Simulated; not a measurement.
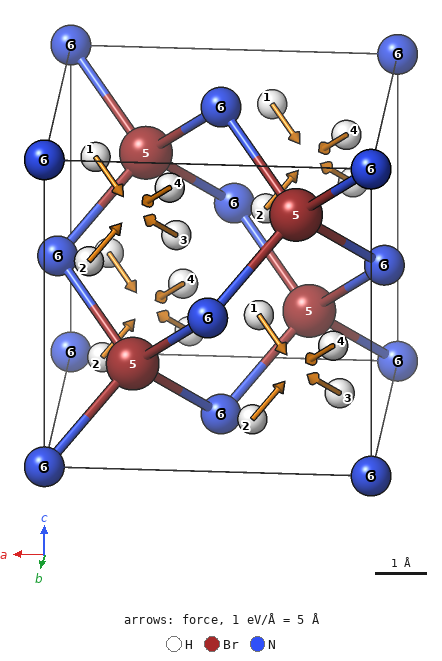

Starting geometry of solid H4BrN (built on the Be4AlNi-216 type type) with the computed forces as orange arrows. A ball-and-stick model of the conventional cell (4 times the calculation's cell), seen from a free direction. Lengths and directions refer to the drawn axes.

These are results of DFT, PBEsol, plane waves, PAW, not measurements. (plane-wave cutoff 420 eV; k-point mesh 6 × 6 × 6; occupations fermi dirac; smearing width 0.03 eV; no spin polarisation; cell and atoms relaxed; force threshold 0.01 eV/Å; at most 120 steps)

Q: Is this structure relaxed? If not, where do the atoms go?

A: It isn't relaxed: the largest force vector, on H atoms, is 0.21 eV/Å. The atoms end up moving mostly along the starting forces (cosine between the two patterns 1.00). After 9 accepted moves (12 points after the start) the energy has fallen by 588 meV per atom. Largest force component: 0.12 eV/Å at the start, under 0.0001 eV/Å at the end. The pressure goes from −16.93 to 0.00 GPa. The line search rejected the trial step at point 5 of the run, counted from 0. At 2 points the geometry stayed and the basis and grid were re-selected for the new cell (energy shift of 1.7 meV per atom at most each time). The largest moves relative to the cell, 0.48 Å, are those of H1, H2, H3 and H4. H2 goes along [−1 −1 1]. Br and N stay in place. Cell: a = b = c 6.449 → 5.657 Å (−12.3 %). Volume −32.5 %. Among the contacts that change: Br5–N6 2.793 → 2.450 Å. The space group stays F-43m (No. 216).

Timing: the PBEsol relaxation behind this (6 atoms in its input) took 8.8 s (wall time) on 2 threads of AMD EPYC 7R43 (Zen 3), with a peak memory of 0.4 GiB. Command: `dft run input.yaml --threads 2 --pin off --max-ram 2211MiB --backend cpu --events-out ev --progress --plain --runs-dir out`. The host was shared, and the program was a development build.
